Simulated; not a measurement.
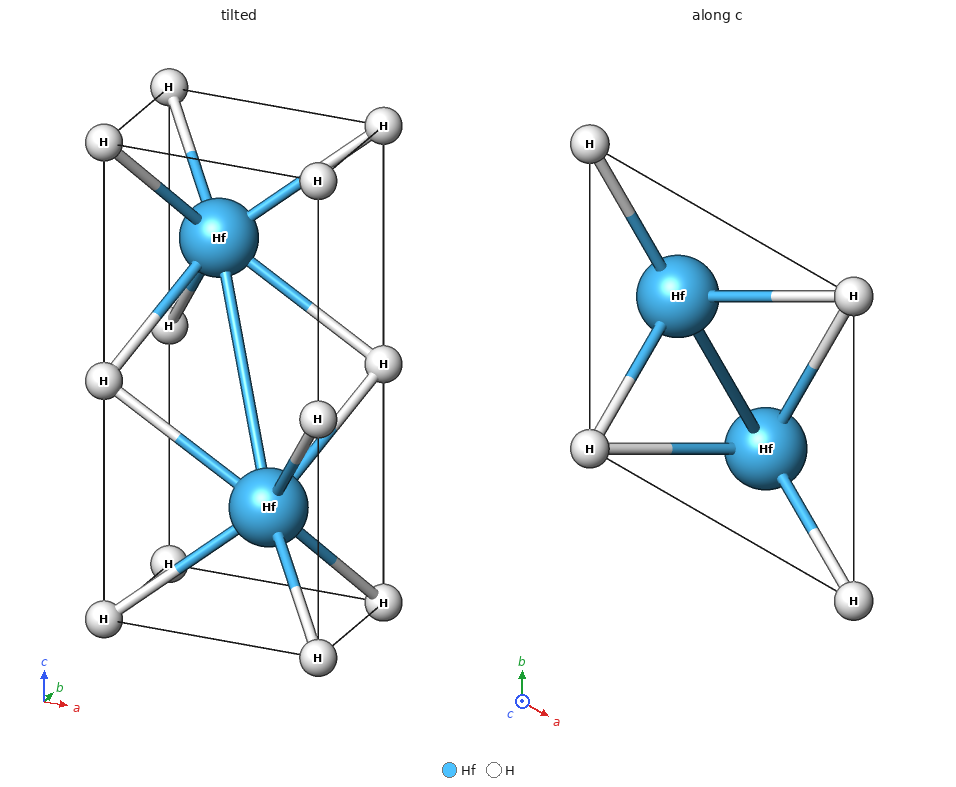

View slightly off an axis and along the c axis, drawn as a ball-and-stick model. One conventional unit cell is framed, with atoms on its boundary repeated. Cell: a = 3.21 Å, b = 3.21 Å, c = 5.33 Å, α = 90.00°, β = 90.00°, γ = 120.00°.

The structure was taken from a structure type filled with these elements by a generator (whether the compound takes this form wasn't checked). Earlier steps of the study may have refined or changed the cell and positions. It was run through an electronic-structure code as a DFT input.

Q: State composition, symmetry and coordination.

A: Composition: HfH. Space group P6_3/mmc (No. 194), lattice primitive hexagonal. The arrangement is known as anti-NiAs type. Counting shared atoms by their share gives 2 Hf, 2 H, or 4 atoms. The coordination, counted out to bonding distance, is Hf 18 and H 6.

Setup: DFT PBE, scalar-relativistic, plane waves, PAW; a 420 eV plane-wave basis, the zone sampled with 18×18×10 points, Gaussian smearing of 0.1 eV, no spin polarisation.

Q: How large a gap does the method give, if there is one?

A: No gap: in this calculation bands cross the Fermi level.

Q: Predict the Bader charges.

A: Hf +0.72 e; H -0.72 e.

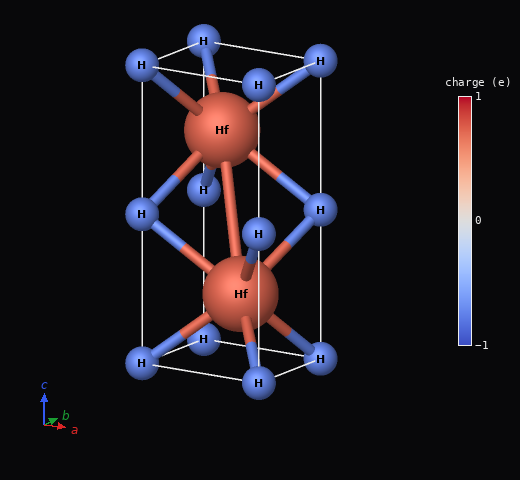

The atoms coloured by those charges. The run's cell of 4 atoms is drawn.

Q: Has the structure come to rest?

A: Yes. All forces vanish to within 0.01 eV/Å. The pressure is 0.0 GPa, close to zero.

The PBE single point behind this (4 atoms in its input) took 71 s on one thread of Arm Neoverse V2, with a peak memory of 0.63 GiB. The command was `dft run input.yaml --threads 1 --pin off --max-ram 2048MiB --backend cpu --events-out ev --progress --plain --runs-dir out`. The host was shared, and the program was a development build.
